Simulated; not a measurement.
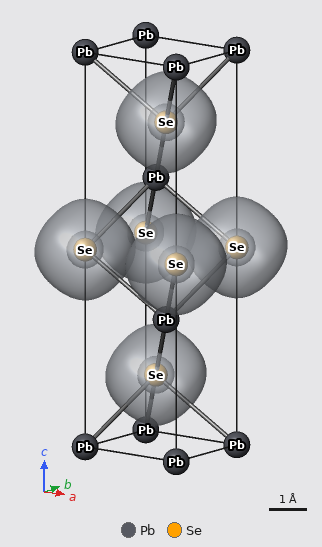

The picture shows: PbSe. Isosurface of the ELF at 0.6 (grey), seen slightly off an axis. Only the valence region is drawn (cores and ρ < 0.01 e/Å³ removed). Sticks mark near contacts.

Space group R-3m; started from the rocksalt prototype, which need not be the ambient phase; changed on purpose from its base cell (epitaxial 111 strain -3.0%).

All numbers below come from an electronic-structure code, DFT, r2SCAN, plane waves, PAW.

Q: What do the ELF domains correspond to?

A: At this value the surface marks out three regions wrapped around Se (the valence shell of each), counted in one cell of 6 atoms. Any copies at cell faces, edges or corners count once. Along the contacts the grid gives the following. Pb–Se (3.06 Å): the ELF is about 0.30 at the midpoint.

The r2SCAN single point behind this (2 atoms in its input) took 4.5 s on 2 threads of AMD EPYC 7R13 (Zen 3), with a peak memory of 0.82 GiB. The host was shared, and the program was a development build.
